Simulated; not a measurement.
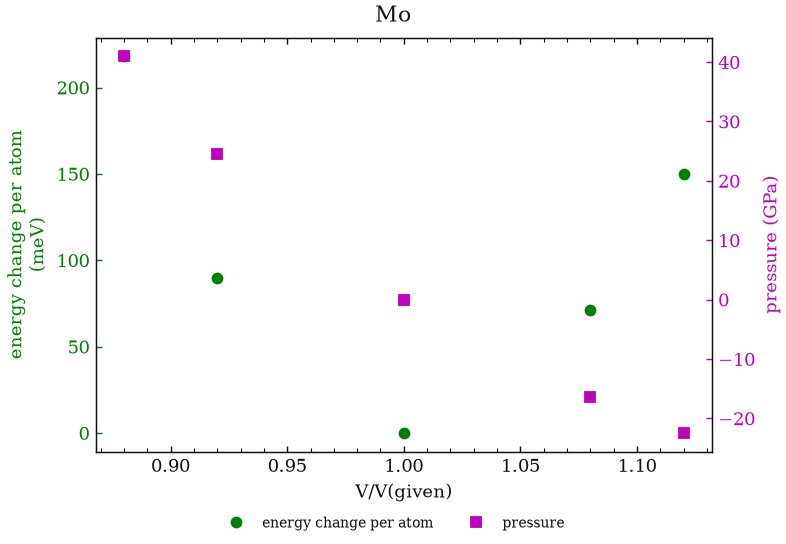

The picture above shows the energy change per atom and pressure against V/V(given) for Mo, space group P6_3/mmc (No. 194).

Structure:
```
Mo
1.0
     2.75154    0.00000    0.00000
    -1.37577    2.38291    0.00000
     0.00000    0.00000    9.72237
Mo
4
Direct
  0.00000 0.00000 0.00000
  0.00000 0.00000 0.50000
  0.33333 0.66667 0.25000
  0.66667 0.33333 0.75000
```

How it was computed, with an electronic-structure code: plane-wave DFT, scalar-relativistic PAW made under PBE with cores redone for the functional, no dispersion; the given relaxed cell is scaled uniformly, energy at zero smearing counts from the unscaled cell, pressure at the given Fermi-Dirac smearing is positive in compression. Level: r2SCAN, no spin polarisation.

```json
{"setting": "wave cutoff", "value": "500 eV"}
{"setting": "smearing width", "value": "0.1 eV"}
{"setting": "k mesh", "value": "15×15×4"}
```

V(given) is 15.94 Å³/atom.

The points at V/V(given) 0.96 and 1.04 are left out of the plot. What values does the calculation give there?

| V/V(given) | energy change per atom (meV) | pressure (GPa) |
| --- | --- | --- |
| 0.96 | 20 | 11.02 |
| 1.04 | 19 | −9.06 |

Cost: 7 timed runs behind this (r2SCAN equation of state; inputs of 4 atoms) needed 17 to 35 s of wall time each (median 22 s), on one thread of Intel Xeon Platinum 8259CL (Skylake/Cascade Lake). The hosts were shared, so the times are rough. The program was a development build.
